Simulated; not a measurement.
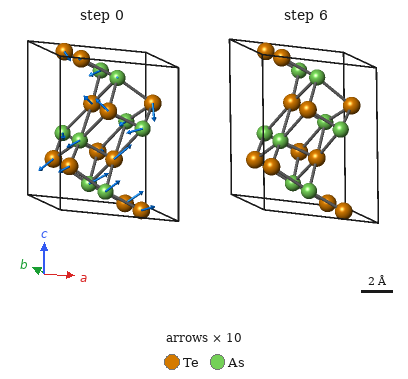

The structure of a crystal of Te$_{11}$As$_{8}$ (a generated structure, set up in P1) (coarse preliminary run) before (left) and after (right) a relaxation, at one scale. The blue arrows give the displacements (the part carried along by the change of the cell is left out), 10 times their true length.

A ball-and-stick model of the cell of the calculation, seen slightly off an axis.

Case: 1 of 12 Te atoms taken out at random.

All numbers below come from DFT PBE, scalar-relativistic, plane waves, PAW. Set-up: plane-wave cutoff 420 eV; k-point mesh 2 × 2 × 2; occupations gaussian; smearing width 0.1 eV; mesh shifted by (0.5, 0.5, 0.5); no spin polarisation; cell and atoms relaxed; force threshold 0.04 eV/Å; at most 50 steps.

Question: Summarise the run.

Answer: The atom that moves furthest relative to the cell is a Te atom (0.16 Å along [3 1 2]). By element the largest moves are Te 0.16 Å, As 0.15 Å. Cell: a 7.773 → 7.515 Å (−3.3 %), b 8.140 → 8.174 Å (+0.4 %), c 10.146 → 10.254 Å (+1.1 %), α 90.0° → 89.9°, β 95.6° → 97.3°, γ 105.2° → 105.9°. Volume −2.6 %. Some distances before and after: As–Te 3.297 → 3.090 Å, As–Te 2.804 → 2.629 Å, As–Te 2.821 → 2.947 Å, As–Te 3.338 → 3.227 Å. Bond angles that change, for instance: Te–As–Te 173.5° → 178.3°, Te–As–Te 84.4° → 89.1°, Te–As–Te 172.8° → 177.4°. The space group stays P1 (No. 1). The energy falls by 0.311 eV per cell of the calculation in 5 accepted moves (6 points after the start). The largest force component goes from 0.62 to 0.039 eV/Å. Pressure: −0.36 GPa at the start and 0.00 GPa at the end. The SCF was repeated once at an unchanged geometry on a basis and grid sized afresh for the cell, which shifted the energy by 2.0 meV per cell of the calculation at most. The run took 57 s on 4 threads of Intel(R) Xeon(R) 6975P-C (Granite Rapids), with other jobs on the host, peak memory 2.3 GiB.
